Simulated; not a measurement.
System: BN, space group P6_3mc (No. 186) (cell built by us, not taken from a database).

Input file:
```
crystal:
  lattice:
    - [2.5585553649, 0.0, 0.0]
    - [-1.2792776824, 2.215773943, 0.0]
    - [0.0, 0.0, 8.4091843599]
  atoms:
    - { symbol: B, position: [0.0, 0.0, 0.0933732173] }
    - { symbol: B, position: [0.0, 0.0, 0.5933732173] }
    - { symbol: B, position: [0.3333333333, 0.6666666667, 0.3440583362] }
    - { symbol: B, position: [0.6666666667, 0.3333333333, 0.8440583362] }
    - { symbol: "N", position: [0.0, 0.0, 0.4067451358] }
    - { symbol: "N", position: [0.0, 0.0, 0.9067451358] }
    - { symbol: "N", position: [0.3333333333, 0.6666666667, 0.1558233107] }
    - { symbol: "N", position: [0.6666666667, 0.3333333333, 0.6558233107] }
basis:
  ecutwfc: 420
kpoints:
  mp_grid: { grid: [12, 12, 4] }
hamiltonian:
  xc: pbe
scf:
  occupations: { method: fixed }
output:
  eigenvalues: true
phonons:
  method: dfpt
  dielectric: true
  rigid_motions: translations
  eigenvectors: true
```

Run as:
```bash
dft run input.yaml --threads 1 --pin off --max-ram 2560MiB --backend cpu --events-out ev --progress --plain --runs-dir out
```

Calculation: infrared-active and silent optical phonons at the zone centre of an insulator with atoms at rest in the given cell, intensity summed over the level, zero macroscopic field, imaginary frequencies are negative; PAW. Level: PBE, no spin polarisation.

wave cutoff 420 eV; k mesh 12×12×4; occupations fixed; pressure 0 GPa.

What does the calculation give for the infrared spectrum of the zone-centre phonons?

The strongest infrared line is at 1034.3 cm⁻¹, followed by 1018.5 (51 % of it).

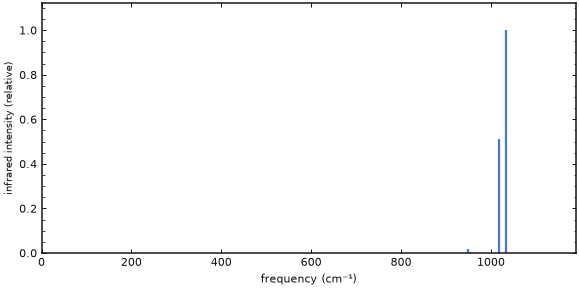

The spectrum is scaled to its strongest line. These are zero-field (TO) frequencies; inactive modes don't show.

The PBE phonon run behind this needed 3.5 min (wall time) on one thread of Arm Neoverse V1, with a peak memory of 1 GiB. The host was shared with other jobs. The program was a development build.
